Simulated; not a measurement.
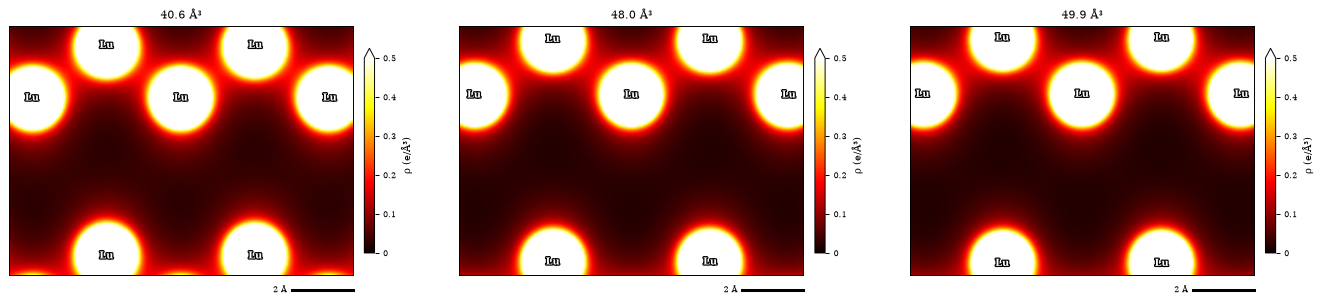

Lu. The valence pseudo-density of cells scaled evenly to different volumes (given per atom above each panel), on the (11̄0) plane of each (indices in the axes of the cell below), at one length scale and on one colour scale.

A generated structure, not necessarily the stable one.

Method: DFT, PBEsol, plane waves (420 eV) with PAW, scalar-relativistic.

The largest cell:

```xyz
2
Lattice="0.0000 3.7260 3.7260 3.7260 0.0000 3.7260 3.7260 3.7260 0.0000" Properties=species:S:1:pos:R:3 pbc="T T T"
Lu    0.9315    0.9315    0.9315
Lu    6.5205    6.5205    6.5205
```

| volume (Å³/atom) | Lu–Lu contact in the plane (Å) | ρ at its midpoint (e/Å³) | pressure (GPa) | 
| --- | --- | --- | --- |
| 40.64 | 2.978 | 0.193 | 1.4 | 
| 42.49 | 3.022 | ? | ? | 
| 48.03 | 3.148 | 0.168 | −0.4 | 
| 49.88 | 3.188 | 0.163 | −0.8 | 
| 51.73 | 3.227 | 0.158 | −1.2 | 

Estimate the missing row, and compare with the calculation.

Answer. Over the known rows ln ρ falls by 0.80 per Å of Lu–Lu distance (a least-squares line), which gives 0.186 e/Å³ at 3.022 Å; the calculation gives 0.186 e/Å³. For the pressure, a straight line in volume between the neighbouring rows gives 0.9 GPa; the calculation gives 1.0.

Timing: 5 timed runs behind this (PBEsol equation of state; inputs of 2 atoms) took 4.6 to 5.2 s of wall time each (median 5 s), on 2 threads (processor not recorded). The program was a development build.
